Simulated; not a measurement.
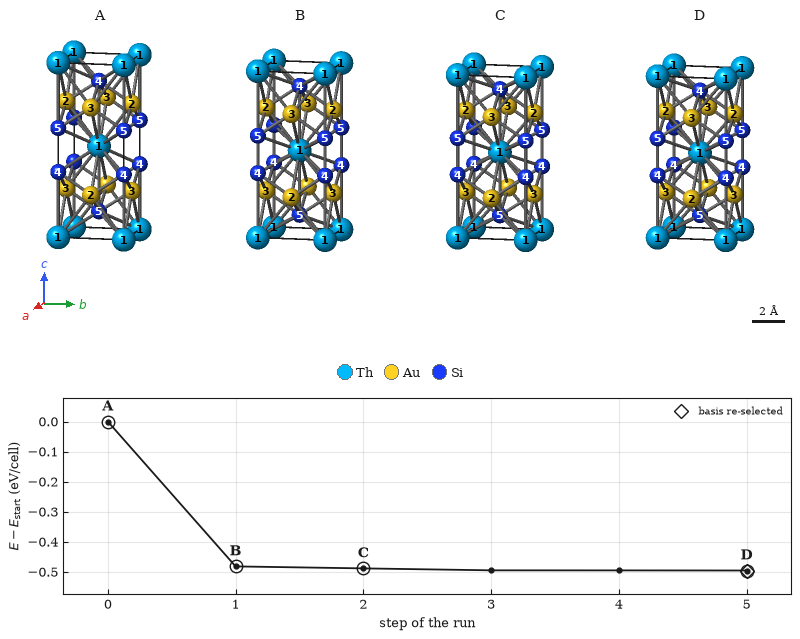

Frames of a relaxation of crystalline ThSi2Au2 (built on the ThCr2Si2 type) (coarse preliminary run), marked on the history of the run. Style: ball-and-stick. Shown: the conventional cell (2 times the calculation's cell), slightly off an axis. Lengths and directions refer to the drawn axes.

The calculation used DFT PBE, scalar-relativistic, plane waves, PAW.

The input:
```yaml
crystal:
  lattice:
    - [-2.1428402972, 2.1428402972, 5.6116956299]
    - [2.1428402972, -2.1428402972, 5.6116956299]
    - [2.1428402972, 2.1428402972, -5.6116956299]
  atoms:
    - { symbol: Th, position: [0.0, 0.0, 0.0] }
    - { symbol: Au, position: [0.75, 0.25, 0.5] }
    - { symbol: Au, position: [0.25, 0.75, 0.5] }
    - { symbol: Si, position: [0.374, 0.374, 0.0] }
    - { symbol: Si, position: [0.626, 0.626, 0.0] }
basis:
  ecutwfc: 420
  ecutrho_ratio: 4
kpoints:
  mp_grid: { grid: [6, 6, 6] }
hamiltonian:
  xc: pbe
scf:
  occupations: { method: gaussian, width: 0.05 }
output:
  forces: true
  stress: true
  eigenvalues: true
relax:
  f_tol: 0.04
  max_steps: 40
  cell: { stress_tol: 0.4, fix: [volume] }
```

Launched with:
```bash
dft run input.yaml --threads 4 --pin off --max-ram 6144MiB --backend cpu --events-out ev --progress --plain --runs-dir out
```

Describe the path.

After 4 accepted moves (5 points after the start) the energy has fallen by 0.495 eV per cell of the calculation. Largest force component: 1.6 eV/Å at the start, 0.0038 eV/Å at the end. Pressure: −4.03 GPa at the start and −6.97 GPa at the end. At 1 point the geometry stayed and the basis and grid were re-selected for the new cell (energy shift of 0.4 meV per cell of the calculation at most each time). The largest moves relative to the cell, 0.12 Å, are those of Si4 and Si5. Si4 goes along +c. Th and Au stay in place. The drawn cell changes at constant volume: a = b 4.286 → 4.456 Å (+4.0 %), c 11.223 → 10.384 Å (−7.5 %). Near-neighbour distances that change, for instance: Si4–Si5 2.828 → 2.375 Å, Th1–Si4 4.198 → 4.004 Å, Th1–Au2 3.531 → 3.421 Å, Au2–Si4 2.555 → 2.636 Å. The space group stays I4/mmm (No. 139). The run took of the order of 20 core-seconds on a shared host. From step 0 to 1: Si atoms move most (0.14 Å), energy −0.482 eV per cell of the calculation. From step 1 to 2: energy −6.6 meV per cell of the calculation. From step 2 to 5: Si atoms move most (0.02 Å), energy −7.0 meV per cell of the calculation.

```csv
step,"E − E(0), meV/atom","largest force component, eV/Å","pressure, GPa",note
0,0.00,1.5684,-4.03,
1,-96.33,0.1040,-7.16,
2,-97.65,0.3231,-7.05,
3,-98.95,0.0492,-6.97,
4,-98.98,0.0040,-6.98,
5,-99.06,0.0038,-6.97,"same geometry, new basis"
```
